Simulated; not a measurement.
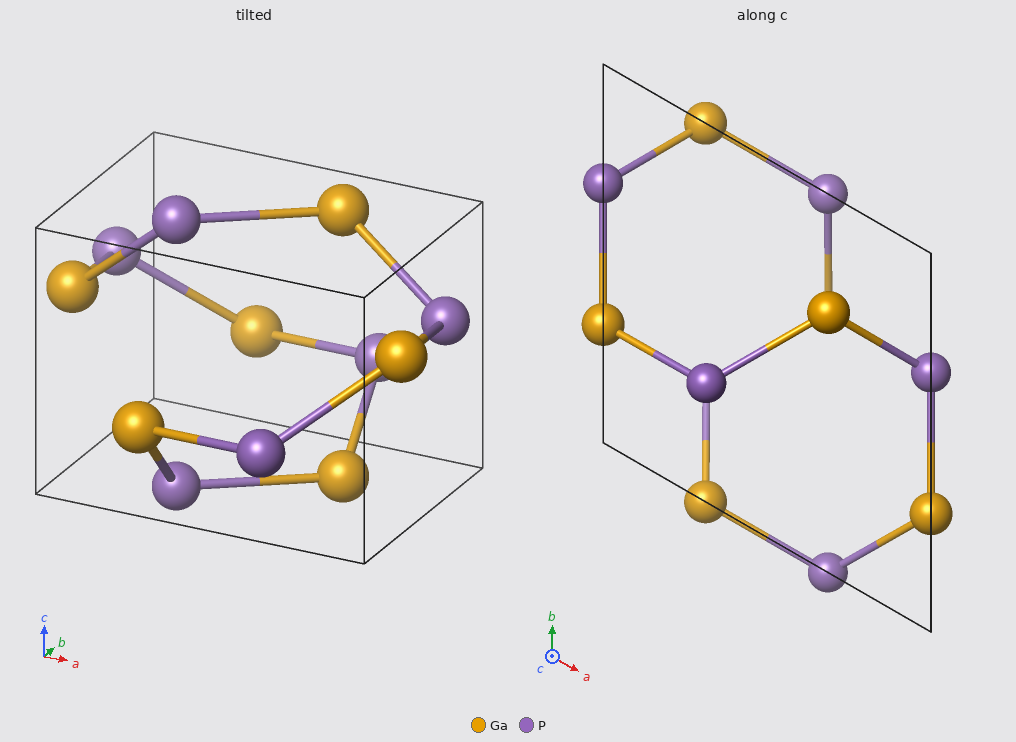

The crystal in a ball-and-stick representation, seen slightly off an axis and along the c axis. Lines trace the edges of the conventional unit cell. Cell: a = 6.27 Å, b = 6.27 Å, c = 3.69 Å, α = 90.00°, β = 90.00°, γ = 120.00°.

The model was built from a structure type filled with these elements by a generator (whether the compound takes this form wasn't checked). Earlier steps of the study may have refined or changed the cell and positions. It went into a calculation with the program.

**Describe the crystal.**

Composition: GaP. Its lattice is primitive hexagonal, its space group P3_121 (No. 152). With Z = 3, the cell contains 3 Ga, 3 P. Ga is surrounded by three P in a distorted trigonal planar arrangement at about 2.3 Å. The neighbours of P are three Ga in a distorted trigonal planar arrangement at about 2.3 Å. The bonds build a three-dimensional framework.

Electronic-structure method: unnamed code, DFT PBE, scalar-relativistic, plane waves, PAW. Parameters: plane-wave cutoff 420 eV, the zone sampled with 6×6×10 points, Gaussian smearing of 0.1 eV, no spin polarisation.

**Metal or not?**

No gap: in this calculation bands cross the Fermi level.

**What does a Bader analysis give?**

Ga +0.84 e; P -0.84 e.

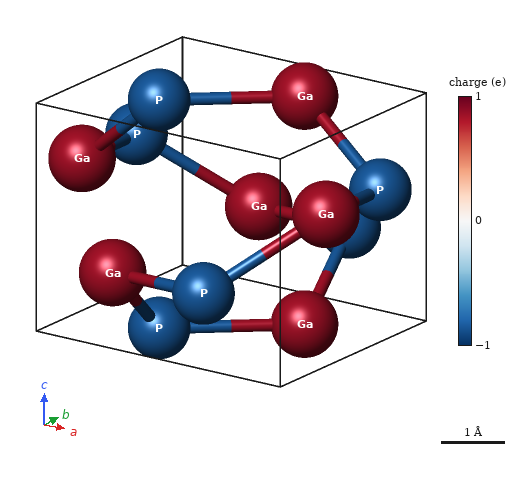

The atoms coloured by those charges. The run's cell of 6 atoms is drawn.

**Is the structure relaxed at this level of theory?**

Yes. The largest force is 0.01 eV/Å. The pressure is 0.0 GPa, close to zero.

Timing: the PBE single point behind this (6 atoms in its input) took 2.7 min on one thread of Arm Neoverse V2, with a peak memory of 0.63 GiB. The command was `dft run input.yaml --threads 1 --pin off --max-ram 2560MiB --backend cpu --events-out ev --progress --plain --runs-dir out`. The host was shared with other jobs. The program was a development build.
